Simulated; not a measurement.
GaN

Input file:

```
crystal:
  lattice:
    - [0.0, 2.1377663421, 2.1377663421]
    - [2.1377663421, 0.0, 2.1377663421]
    - [2.1377663421, 2.1377663421, 0.0]
  atoms:
    - { symbol: Ga, position: [0.0, 0.0, 0.0] }
    - { symbol: "N", position: [0.5, 0.5, 0.5] }
scf:
  occupations: { method: gaussian, width: 0.03 }
output:
  forces: true
  stress: true
  eigenvalues: true
  write_density: true
  write_potential: true
  elf: true
  volumetric_format: npy
hamiltonian:
  xc: lda
basis:
  ecutwfc: 520
kpoints:
  mp_grid: { grid: [12, 12, 12] }
```

Run with:

```sh
dft run input.yaml --threads 1 --pin off --max-ram 4096MiB --backend cpu --events-out ev --progress --plain --runs-dir out
```

Below, planes, directions and counts refer to the conventional cell (a = 4.28 Å, b = 4.28 Å, c = 4.28 Å, α = 90.00°, β = 90.00°, γ = 90.00°).

Space group Fm-3m; a generated structure, not necessarily the stable one; changed on purpose from its base cell (volume × 1.04); computed pressure about −14 GPa in this cell.

Computed with an electronic-structure code, DFT LDA, scalar-relativistic, plane waves, PAW.

Q: What can the converged valence pseudo-density and electron localisation function tell about the bonding?

A: Ga–N (2.14 Å): the density is about 0.5 e/Å³ at the midpoint; the ELF peaks at about 0.85 in the valence shell of N, 0.7 Å from its nucleus, and is about 0.35 at the midpoint.

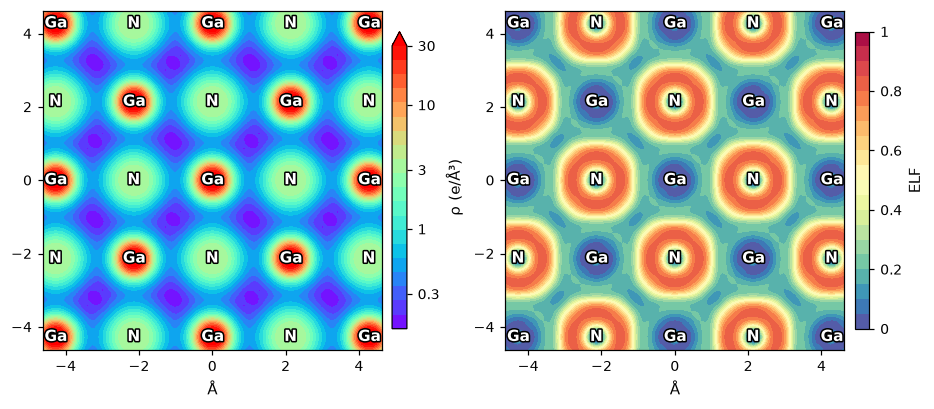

Computed valence pseudo-density and electron localisation function on the (010) plane of the conventional cell, in this order. 

In a PAW calculation such maps are meaningful between the atoms, not at the nuclei.

Timing: the LDA single point behind this (2 atoms in its input) took 3.1 s on one thread of Intel Xeon Platinum 8259CL (Skylake/Cascade Lake), with a peak memory of 0.36 GiB. The host was shared, so the time is rough. The program was a development build.
